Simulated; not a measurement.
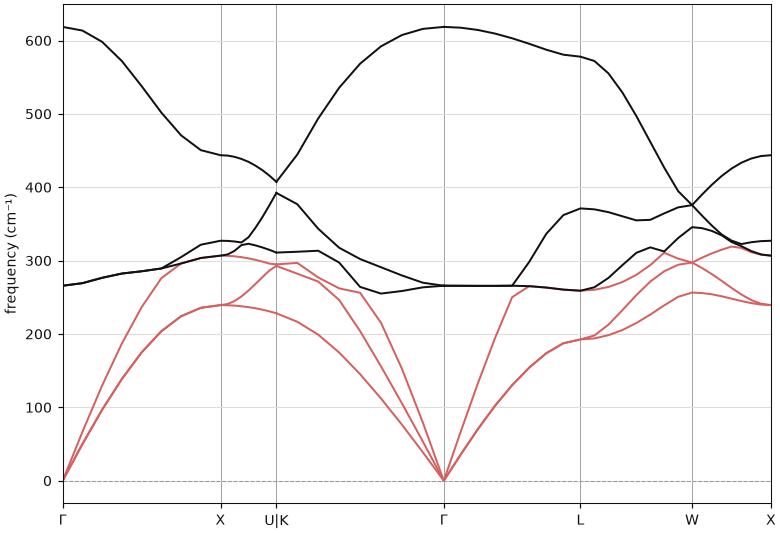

The figure shows the phonon dispersion along Γ–X–U|K–Γ–L–W–X for LiF, space group Fm-3m (No. 225) (cell built by us, not taken from a database). Imaginary frequencies are drawn as negative. The three lowest branches are drawn in a second colour.

Cell as given: a = 2.877 Å, b = 2.877 Å, c = 2.877 Å, α = 60.00°, β = 60.00°, γ = 60.00°; 2 atoms.

Computed with an electronic-structure code: harmonic phonon frequencies at points of high symmetry, interpolated from the force constants of a q mesh with the long-range term in polar insulators, imaginary frequencies are negative; plane waves with PAW datasets, Γ-centred k mesh. Level: PBE, no spin polarisation.

- wave cutoff: 420 eV
- k mesh: 12×12×12
- occupations: fixed
- pressure: 0 GPa
- phonon method: linear response
- q mesh: 4×4×4

This calculation gives: highest frequency on the path 618.6 cm⁻¹ and lowest frequency at U 228.2 cm⁻¹.

Now F is replaced by Cl on all its sites, which gives LiCl in the same structure (cell of 17.08 Å³/atom against 8.42). The second calculation uses k mesh 8×8×8. How do these quantities change?

The highest frequency on the path falls from 618.6 to 387.4 cm⁻¹ (−37 %) and the lowest frequency at U falls from 228.2 to 125.0 cm⁻¹ (−45 %).

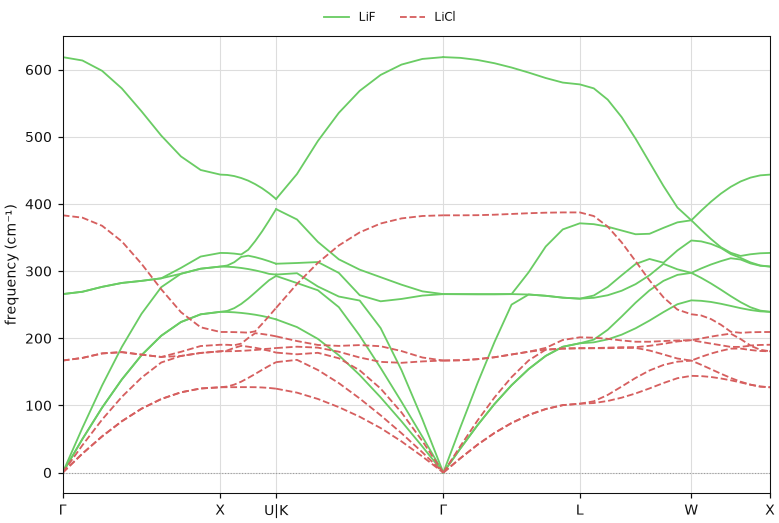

The two results together.

Run times: of two timed runs behind this (PBE phonon), the shorter needed 2.2 min of wall time and the longer 2.6 min, on one thread of Arm Neoverse V1. Launch command: `dft run input.yaml --threads 1 --pin off --max-ram 2560MiB --backend cpu --events-out ev --progress --plain --runs-dir out`. The hosts were shared, so the times are rough. The program was a development build.
